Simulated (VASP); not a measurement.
Run report: HgTe, geometry relaxation (part 4 of 4)

The same run, continued: HgTe (P6/mmm, 6 atoms in the cell); Kohn-Sham DFT of a periodic cell, PBE, VASP PAW PBE potentials, recommended, no spin polarisation (VASP 6.6.1); cutoff 600 eV, 3×3×4 k-mesh, Gaussian smearing of 0.1 eV. The structure was made by swapping elements on the sites of another compound; it need not be a known phase. It belongs to a series of runs on one base structure; here: species swapped into the TlPt type (P6/mmm, No. 191).

Geometry of the input (Å; fractional positions):
```
6.0747  0.0000  0.0000
-3.0373  5.2608  0.0000
0.0000  0.0000  5.0277
Hg 0.0000  0.0000  0.0000
Hg 0.3333  0.6667  0.5000
Hg 0.6667  0.3333  0.5000
Te 0.5000  0.0000  0.0000
Te 0.5000  0.5000  0.0000
Te -0.0000  0.5000  0.0000
```

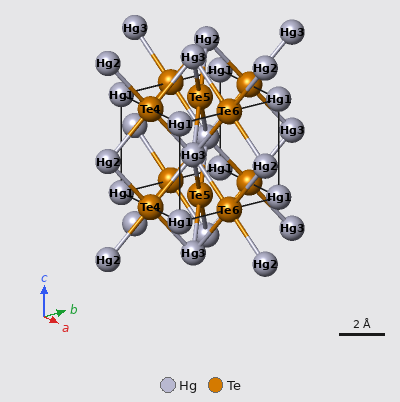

**Figure 1.** The geometry at step 8 of the log (ball-and-stick view of the cell of the calculation, seen at an oblique angle; bonded neighbours outside the cell are drawn too; atoms are numbered from 1 in the order of the input).

### Parts of OUTCAR, continued
```
 k-point     2 :       0.3333    0.0000    0.0000
  band No.  band energies     occupation
      1      -9.0690      2.00000
      2      -8.2697      2.00000
      3      -7.8269      2.00000
      4      -4.5707      2.00000
      5      -4.3684      2.00000
      6      -4.3190      2.00000
      7      -4.2291      2.00000
      8      -4.1666      2.00000
      9      -4.1029      2.00000
     10      -3.9893      2.00000
     11      -3.9821      2.00000
     12      -3.9099      2.00000
     13      -3.8692      2.00000
     14      -2.5060      2.00000
     15      -2.3821      2.00000
     16      -2.3652      2.00000
     17      -2.2980      2.00000
     18      -2.2931      2.00000
     19      -2.2891      2.00000
     20      -0.9809      2.00000
     21      -0.0797      2.00000
     22       0.2586      2.00000
     23       0.8147      2.00000
     24       1.7869      2.00000
     25       1.8308      2.00000
     26       2.0868      2.00000
     27       2.8501      1.17935
     28       3.1250      0.00025
     29       3.1377      0.00012
     30       4.2742      0.00000
     31       6.4264      0.00000
     32       6.5808      0.00000

 k-point     3 :       0.3333    0.3333    0.0000
  band No.  band energies     occupation
      1      -8.7102      2.00000
      2      -8.7102      2.00000
      3      -7.8417      2.00000
      4      -4.3713      2.00000
      5      -4.3459      2.00000
      6      -4.3459      2.00000
      7      -4.2467      2.00000
      8      -4.2467      2.00000
      9      -4.0998      2.00000
     10      -4.0165      2.00000
     11      -3.9176      2.00000
     12      -3.9072      2.00000
     13      -3.9072      2.00000
     14      -2.4195      2.00000
     15      -2.3893      2.00000
     16      -2.3893      2.00000
     17      -2.2918      2.00000
     18      -2.2918      2.00000
     19      -1.6055      2.00000
     20      -1.6055      2.00000
     21      -0.7848      2.00000
     22       1.3835      2.00000
     23       1.3835      2.00000
     24       1.5552      2.00000
     25       1.5552      2.00000
     26       1.6187      2.00000
     27       2.6360      1.99887
     28       2.8367      1.32307
     29       3.7011      0.00000
     30       3.7011      0.00000
     31       6.3565      0.00000
     32       6.6420      0.00000

 k-point     4 :       0.0000    0.0000    0.2500
  band No.  band energies     occupation
      1      -9.0280      2.00000
      2      -7.8143      2.00000
      3      -7.8143      2.00000
      4      -4.4787      2.00000
      5      -4.2777      2.00000
      6      -4.2777      2.00000
      7      -4.2522      2.00000
      8      -4.2522      2.00000
      9      -4.1048      2.00000
     10      -3.9813      2.00000
     11      -3.9813      2.00000
     12      -3.7323      2.00000
     13      -3.7323      2.00000
     14      -2.7035      2.00000
     15      -2.3931      2.00000
     16      -2.3177      2.00000
     17      -2.3177      2.00000
     18      -2.2831      2.00000
     19      -2.2831      2.00000
     20      -2.1926      2.00000
     21       0.0236      2.00000
     22       0.0236      2.00000
     23       0.5875      2.00000
     24       1.2048      2.00000
     25       1.2048      2.00000
     26       1.5952      2.00000
     27       3.0969      0.00110
     28       3.2977      0.00000
     29       3.2977      0.00000
     30       4.1466      0.00000
     31       6.9853      0.00000
     32       7.0282      0.00000

 k-point     5 :       0.3333    0.0000    0.2500
  band No.  band energies     occupation
      1      -8.8209      2.00000
      2      -8.1485      2.00000
      3      -7.8203      2.00000
      4      -4.4590      2.00000
      5      -4.3283      2.00000
      6      -4.2804      2.00000
      7      -4.2548      2.00000
      8      -4.2177      2.00000
      9      -4.1213      2.00000
     10      -3.9420      2.00000
     11      -3.9291      2.00000
     12      -3.8169      2.00000
     13      -3.7510      2.00000
     14      -2.3932      2.00000
     15      -2.3542      2.00000
     16      -2.3491      2.00000
     17      -2.3184      2.00000
     18      -2.3051      2.00000
     19      -2.0798      2.00000
     20      -1.9120      2.00000
     21      -0.6207      2.00000
     22       0.0591      2.00000
     23       0.5457      2.00000
     24       1.0062      2.00000
     25       1.2269      2.00000
     26       2.1898      2.00000
     27       2.3638      2.00000
     28       3.2366      0.00000
     29       3.3220      0.00000
     30       4.9806      0.00000
     31       6.1293      0.00000
     32       6.9753      0.00000

 [... the levels of 3 k-points are left out ...]

 k-point     9 :       0.3333    0.3333    0.5000
  band No.  band energies     occupation
      1      -8.2813      2.00000
      2      -8.2813      2.00000
      3      -7.8324      2.00000
      4      -4.3657      2.00000
      5      -4.2023      2.00000
      6      -4.1877      2.00000
      7      -4.1877      2.00000
      8      -4.1260      2.00000
      9      -4.1260      2.00000
     10      -3.9805      2.00000
     11      -3.9805      2.00000
     12      -3.8925      2.00000
     13      -3.5121      2.00000
     14      -2.6743      2.00000
     15      -2.6743      2.00000
     16      -2.3470      2.00000
     17      -2.3470      2.00000
     18      -2.3158      2.00000
     19      -2.2585      2.00000
     20      -2.2585      2.00000
     21      -0.2949      2.00000
     22      -0.0683      2.00000
     23       0.1774      2.00000
     24       0.1774      2.00000
     25       1.9915      2.00000
     26       1.9915      2.00000
     27       3.0149      0.03540
     28       3.0149      0.03540
     29       3.1037      0.00078
     30       3.1577      0.00004
     31       5.0955      0.00000
     32       7.4239      0.00000

------------------------ aborting loop because EDIFF is reached ----------------------------------------

  FORCE on cell =-STRESS in cart. coord.  units (eV):
  Direction    XX          YY          ZZ          XY          YZ          ZX
  --------------------------------------------------------------------------------------
  -------------------------------------------------------------------------------------
  Total       -0.1401816     -0.1401816      0.0802347     -0.0000000     -0.0000000      0.0000000
  in kB       -1.0890183     -1.0890183      0.6233133     -0.0000000     -0.0000000      0.0000000
  external PRESSURE =      -0.5182411 kB  Pullay stress =       0.0000000 kB

 VOLUME and BASIS-vectors are now :
 -----------------------------------------------------------------------------
  energy-cutoff  :      600.00
  volume of cell :      206.24
      direct lattice vectors                 reciprocal lattice vectors
     7.388246283  0.000000001 -0.000000000     0.135350117  0.078144427 -0.000000000
    -3.694123134  6.398408961 -0.000000000    -0.000000000  0.156288853 -0.000000000
     0.000000000  0.000000000  4.362678023     0.000000000  0.000000000  0.229217007

 POSITION                                       TOTAL-FORCE (eV/Angst)
 -----------------------------------------------------------------------------------
      0.00000      0.00000      0.00000        -0.000000     -0.000000      0.000000
     -0.00000      4.26561      2.18134        -0.000000     -0.000000      0.000000
      3.69412      2.13280      2.18134         0.000000      0.000000      0.000000
      3.69412      0.00000     -0.00000        -0.000000     -0.000000      0.000000
      1.84706      3.19920     -0.00000        -0.000000     -0.000000      0.000000
     -1.84706      3.19920     -0.00000        -0.000000     -0.000000      0.000000
 -----------------------------------------------------------------------------------
    total drift:                               -0.000000      0.000000      0.000000

  FREE ENERGIE OF THE ION-ELECTRON SYSTEM (eV)
  ---------------------------------------------------
  free  energy   TOTEN  =        -8.7003094261 eV

  energy  without entropy=       -8.6776317547  energy(sigma->0) =       -8.68897059

 reached required accuracy - stopping structural energy minimisation
```

### CONTCAR
```
HgTe
   1.00000000000000
     7.3882462828485362    0.0000000014505825   -0.0000000000000000
    -3.6941231340868490    6.3984089610964148   -0.0000000000000000
     0.0000000000000000    0.0000000000000000    4.3626780232421751
  Hg              Te
     3     3
Direct
     0.0000000000000000    0.0000000000000000    0.0000000000000000
     0.3333333300000021    0.6666666699999979    0.5000000000000000
     0.6666666699999979    0.3333333300000021    0.5000000000000000
     0.5000000000000000    0.0000000000000000    0.0000000000000000
     0.5000000000000000    0.5000000000000000    0.0000000000000000
     0.0000000000000000    0.5000000000000000    0.0000000000000000

  0.00000000E+00  0.00000000E+00  0.00000000E+00
  0.00000000E+00  0.00000000E+00  0.00000000E+00
  0.00000000E+00  0.00000000E+00  0.00000000E+00
  0.00000000E+00  0.00000000E+00  0.00000000E+00
  0.00000000E+00  0.00000000E+00  0.00000000E+00
  0.00000000E+00  0.00000000E+00  0.00000000E+00
```

### Trajectory as extended XYZ (Å, eV, eV/Å), 15 of the 16 frames kept, from step=0 to step=15
```
6
Lattice="6.0747 0.0000 0.0000 -3.0373 5.2608 0.0000 0.0000 0.0000 5.0277" Properties=species:S:1:pos:R:3:forces:R:3 step=0 energy=-6.20756
Hg    0.0000    0.0000    0.0000    0.0000   0.0000   0.0000
Hg    0.0000    3.5072    2.5139    0.0000   0.0000   0.0000
Hg    3.0373    1.7536    2.5139    0.0000   0.0000   0.0000
Te    3.0373    0.0000    0.0000    0.0000   0.0000   0.0000
Te    1.5187    2.6304    0.0000    0.0000   0.0000   0.0000
Te   -1.5187    2.6304    0.0000    0.0000   0.0000   0.0000
6
Lattice="7.0514 0.0000 0.0000 -3.5257 6.1067 0.0000 0.0000 0.0000 5.4172" Properties=species:S:1:pos:R:3:forces:R:3 step=1 energy=-8.06839
Hg    7.0514    0.0000    0.0000    0.0000   0.0000   0.0000
Hg    0.0000    4.0711    2.7086    0.0000   0.0000   0.0000
Hg    3.5257    2.0356    2.7086    0.0000   0.0000   0.0000
Te    3.5257    0.0000    0.0000    0.0000   0.0000   0.0000
Te    1.7628    3.0533    0.0000    0.0000   0.0000   0.0000
Te    5.2885    3.0533    0.0000    0.0000   0.0000   0.0000
6
Lattice="6.7389 0.0000 0.0000 -3.3695 5.8361 0.0000 0.0000 0.0000 5.2926" Properties=species:S:1:pos:R:3:forces:R:3 step=2 energy=-8.28041
Hg   -3.3695    5.8361    0.0000    0.0000   0.0000   0.0000
Hg    0.0000    3.8907    2.6463    0.0000   0.0000   0.0000
Hg    3.3695    1.9454    2.6463    0.0000   0.0000   0.0000
Te    0.0000    5.8361    0.0000    0.0000   0.0000   0.0000
Te    1.6847    2.9180    0.0000    0.0000   0.0000   0.0000
Te   -1.6847    2.9180    0.0000    0.0000   0.0000   0.0000
6
Lattice="6.7643 0.0000 0.0000 -3.3821 5.8580 0.0000 0.0000 0.0000 5.3027" Properties=species:S:1:pos:R:3:forces:R:3 step=3 energy=-8.28143
Hg    6.7643    0.0000    0.0000    0.0000   0.0000   0.0000
Hg    0.0000    3.9054    2.6514    0.0000   0.0000   0.0000
Hg    3.3821    1.9527    2.6514    0.0000   0.0000   0.0000
Te    3.3821    0.0000    0.0000    0.0000   0.0000   0.0000
Te    1.6911    2.9290    0.0000    0.0000   0.0000   0.0000
Te    5.0732    2.9290    0.0000    0.0000   0.0000   0.0000
6
Lattice="6.7887 0.0000 -0.0000 -3.3944 5.8792 -0.0000 0.0000 0.0000 5.2365" Properties=species:S:1:pos:R:3:forces:R:3 step=4 energy=-8.30490
Hg   -3.3944    5.8792    0.0000    0.0000   0.0000   0.0000
Hg    0.0000    3.9195    2.6183    0.0000   0.0000   0.0000
Hg    3.3944    1.9597    2.6183    0.0000   0.0000   0.0000
Te    3.3944    0.0000    0.0000    0.0000   0.0000   0.0000
Te    1.6972    2.9396    0.0000    0.0000   0.0000   0.0000
Te   -1.6972    2.9396    0.0000    0.0000   0.0000   0.0000
6
Lattice="6.8620 0.0000 -0.0000 -3.4310 5.9426 -0.0000 0.0000 0.0000 5.0379" Properties=species:S:1:pos:R:3:forces:R:3 step=5 energy=-8.38998
Hg    0.0000    0.0000    5.0379    0.0000   0.0000   0.0000
Hg    0.0000    3.9617    2.5190    0.0000   0.0000   0.0000
Hg    3.4310    1.9809    2.5190    0.0000   0.0000   0.0000
Te    3.4310    0.0000    0.0000    0.0000   0.0000   0.0000
Te    1.7155    2.9713    0.0000    0.0000   0.0000   0.0000
Te   -1.7155    2.9713    5.0379    0.0000   0.0000   0.0000
6
Lattice="7.0084 0.0000 -0.0000 -3.5042 6.0695 -0.0000 0.0000 0.0000 4.6408" Properties=species:S:1:pos:R:3:forces:R:3 step=6 energy=-8.56306
Hg   -3.5042    6.0695    0.0000    0.0000   0.0000   0.0000
Hg    0.0000    4.0463    2.3204    0.0000   0.0000   0.0000
Hg    3.5042    2.0232    2.3204    0.0000   0.0000   0.0000
Te    3.5042    0.0000    0.0000    0.0000   0.0000   0.0000
Te    1.7521    3.0347    0.0000    0.0000   0.0000   0.0000
Te   -1.7521    3.0347    0.0000    0.0000   0.0000   0.0000
6
Lattice="7.0775 0.0000 -0.0000 -3.5387 6.1293 -0.0000 0.0000 0.0000 4.4535" Properties=species:S:1:pos:R:3:forces:R:3 step=8 energy=-8.60054
Hg    0.0000    0.0000    0.0000    0.0000   0.0000   0.0000
Hg    0.0000    4.0862    2.2268    0.0000   0.0000   0.0000
Hg    3.5387    2.0431    2.2268    0.0000   0.0000   0.0000
Te    3.5387    0.0000    4.4535    0.0000   0.0000   0.0000
Te    1.7694    3.0646    4.4535    0.0000   0.0000   0.0000
Te   -1.7694    3.0646    0.0000    0.0000   0.0000   0.0000
6
Lattice="7.0978 0.0000 -0.0000 -3.5489 6.1469 -0.0000 0.0000 0.0000 4.4337" Properties=species:S:1:pos:R:3:forces:R:3 step=9 energy=-8.60979
Hg    0.0000    0.0000    4.4337    0.0000   0.0000   0.0000
Hg    0.0000    4.0979    2.2169    0.0000   0.0000   0.0000
Hg    3.5489    2.0490    2.2169    0.0000   0.0000   0.0000
Te    3.5489    0.0000    0.0000    0.0000   0.0000   0.0000
Te    1.7745    3.0735    0.0000    0.0000   0.0000   0.0000
Te   -1.7745    3.0735    4.4337    0.0000   0.0000   0.0000
6
Lattice="7.1588 0.0000 -0.0000 -3.5794 6.1997 -0.0000 0.0000 0.0000 4.3742" Properties=species:S:1:pos:R:3:forces:R:3 step=10 energy=-8.62899
Hg    0.0000    0.0000    0.0000    0.0000   0.0000   0.0000
Hg    0.0000    4.1332    2.1871    0.0000   0.0000   0.0000
Hg    3.5794    2.0666    2.1871    0.0000   0.0000   0.0000
Te    3.5794    0.0000    0.0000    0.0000   0.0000   0.0000
Te    1.7897    3.0999    0.0000    0.0000   0.0000   0.0000
Te   -1.7897    3.0999    0.0000    0.0000   0.0000   0.0000
6
Lattice="7.2809 0.0000 -0.0000 -3.6404 6.3054 -0.0000 0.0000 0.0000 4.2553" Properties=species:S:1:pos:R:3:forces:R:3 step=11 energy=-8.63646
Hg    0.0000    0.0000    4.2553    0.0000   0.0000   0.0000
Hg    0.0000    4.2036    2.1277    0.0000   0.0000   0.0000
Hg    3.6404    2.1018    2.1277    0.0000   0.0000   0.0000
Te    3.6404    0.0000    0.0000    0.0000   0.0000   0.0000
Te    1.8202    3.1527    0.0000    0.0000   0.0000   0.0000
Te   -1.8202    3.1527    4.2553    0.0000   0.0000   0.0000
6
Lattice="7.2980 0.0000 -0.0000 -3.6490 6.3202 -0.0000 0.0000 0.0000 4.2724" Properties=species:S:1:pos:R:3:forces:R:3 step=12 energy=-8.65575
Hg   -3.6490    6.3202    0.0000    0.0000   0.0000   0.0000
Hg    0.0000    4.2135    2.1362    0.0000   0.0000   0.0000
Hg    3.6490    2.1067    2.1362    0.0000   0.0000   0.0000
Te    0.0000    6.3202    4.2724    0.0000   0.0000   0.0000
Te    1.8245    3.1601    4.2724    0.0000   0.0000   0.0000
Te   -1.8245    3.1601    0.0000    0.0000   0.0000   0.0000
6
Lattice="7.3492 0.0000 -0.0000 -3.6746 6.3646 -0.0000 0.0000 0.0000 4.3236" Properties=species:S:1:pos:R:3:forces:R:3 step=13 energy=-8.69264
Hg    0.0000    0.0000    4.3236    0.0000   0.0000   0.0000
Hg    0.0000    4.2431    2.1618    0.0000   0.0000   0.0000
Hg    3.6746    2.1215    2.1618    0.0000   0.0000   0.0000
Te    3.6746    0.0000    0.0000    0.0000   0.0000   0.0000
Te    1.8373    3.1823    0.0000    0.0000   0.0000   0.0000
Te   -1.8373    3.1823    4.3236    0.0000   0.0000   0.0000
6
Lattice="7.4517 0.0000 -0.0000 -3.7258 6.4533 -0.0000 0.0000 0.0000 4.4261" Properties=species:S:1:pos:R:3:forces:R:3 step=14 energy=-8.67743
Hg   -3.7258    6.4533    0.0000    0.0000   0.0000   0.0000
Hg    0.0000    4.3022    2.2130    0.0000   0.0000   0.0000
Hg    3.7258    2.1511    2.2130    0.0000   0.0000   0.0000
Te    0.0000    6.4533    4.4261    0.0000   0.0000   0.0000
Te    1.8629    3.2267    4.4261    0.0000   0.0000   0.0000
Te   -1.8629    3.2267    0.0000    0.0000   0.0000   0.0000
6
Lattice="7.3882 0.0000 -0.0000 -3.6941 6.3984 -0.0000 0.0000 0.0000 4.3627" Properties=species:S:1:pos:R:3:forces:R:3 step=15 energy=-8.70031
Hg    0.0000    0.0000    0.0000    0.0000   0.0000   0.0000
Hg    0.0000    4.2656    2.1813    0.0000   0.0000   0.0000
Hg    3.6941    2.1328    2.1813    0.0000   0.0000   0.0000
Te    3.6941    0.0000    0.0000    0.0000   0.0000   0.0000
Te    1.8471    3.1992    0.0000    0.0000   0.0000   0.0000
Te   -1.8471    3.1992    0.0000    0.0000   0.0000   0.0000
```

The PBE cell relaxation behind this (6 atoms in its input) took 9 min on one MPI rank of Intel Xeon Platinum 8488C (Sapphire Rapids). Command: `mpirun -np 1 vasp_std > vasp.out`. The host was shared with other jobs, which can slow a run.
